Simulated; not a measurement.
Input of the run:

```
crystal:
  lattice:
    - [2.3271151823, 1.3435605936, 18.9387881988]
    - [-2.3271151823, 1.3435605936, 18.9387881988]
    - [0.0, -2.6871211372, 18.9387882024]
  atoms:
    - { symbol: Mg, position: [0.000128, 0.000128, 0.000128] }
    - { symbol: Mg, position: [0.200549, 0.200549, 0.200549] }
    - { symbol: Cd, position: [0.399471, 0.399471, 0.399471] }
    - { symbol: Cd, position: [0.800322, 0.800322, 0.800322] }
    - { symbol: Cd, position: [0.599818, 0.599818, 0.599818] }
    - { symbol: Te, position: [0.348989, 0.348989, 0.348989] }
    - { symbol: Te, position: [0.749971, 0.749971, 0.749971] }
    - { symbol: Te, position: [0.150883, 0.150883, 0.150883] }
    - { symbol: Te, position: [0.549398, 0.549398, 0.549398] }
    - { symbol: Te, position: [0.950471, 0.950471, 0.950471] }
basis:
  ecutwfc: 420
kpoints:
  mp_grid: { grid: [6, 6, 6] }
  band_path:
    path:
      - [[0.0, 0.0, 0.0], [-0.5, -0.5, -0.5], [-0.5, -0.17002187, -0.82997813]]
      - [[-0.17002187, 0.17002187, -0.5], [0.0, 0.0, -0.5], [0.0, 0.0, 0.0], [0.0, 0.33501094, -0.33501094]]
      - [[-0.33501094, 0.0, -0.66498906], [-0.5, 0.0, -0.5], [0.0, 0.0, 0.0]]
    npoints: 14
hamiltonian:
  xc: pbe
scf:
  occupations: { method: gaussian, width: 0.02 }
  n_extra_bands: 25
output:
  forces: true
  stress: true
  eigenvalues: true
  populations: true
  dos: { projected: true, de: 0.02, nscf_kmesh: { grid: [9, 9, 9] } }
  bader: true
  write_density: true
  write_potential: true
  elf: true
  volumetric_format: npy
```

Launched with:
```bash
dft run input.yaml --threads 4 --pin off --max-ram 8192MiB --backend cpu --events-out ev --progress --plain --runs-dir out
```

What will the band structure and density of states look like? The path is Γ–T–H2|H0–L–Γ–S0|S2–F–Γ.

The material is gapped. The gap along this path is 1.07 eV and direct: both edges lie at Γ. Two bands meet at the valence-band top at Γ: it is doubly degenerate (spin aside). The next level lies only 0.09 eV lower. The top valence band spans 1.1 eV and the lowest conduction band 2.1 eV. The direct gaps are 1.56 eV at T, 3.17 eV at F and 1.07 eV at Γ.

The structure is an invented one, so it need not be a known or stable phase. Spin-orbit coupling is left out, which matters for Te.

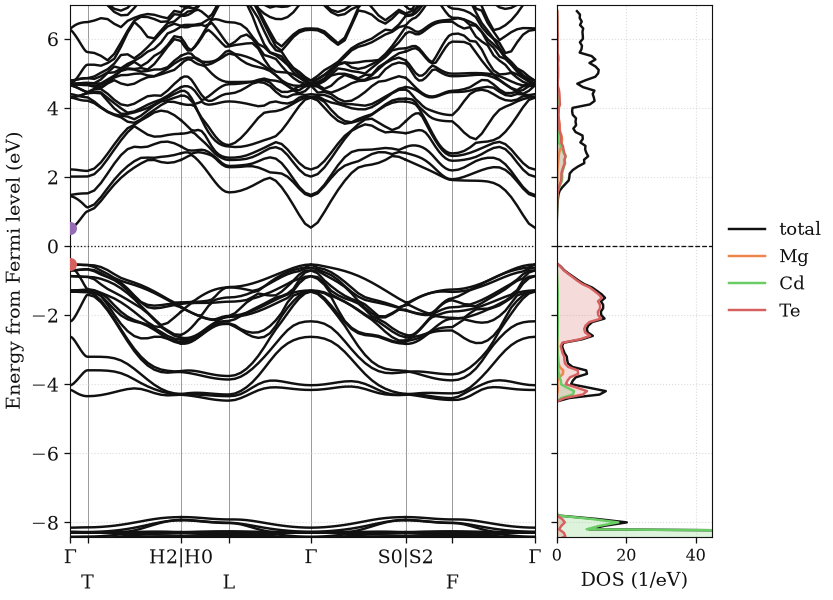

Band structure and density of states. Energies are counted from the Fermi level. The partial curves are projected on Löwdin-orthogonalised atomic shells; they sum to less than the total at higher energies, where shells without a projector contribute.

The PBE single point behind this (10 atoms in its input) took 1.8 min on 4 threads of Intel Xeon 6975P-C (Granite Rapids), with a peak memory of 2.7 GiB. The host was shared with other jobs. The program was a development build.
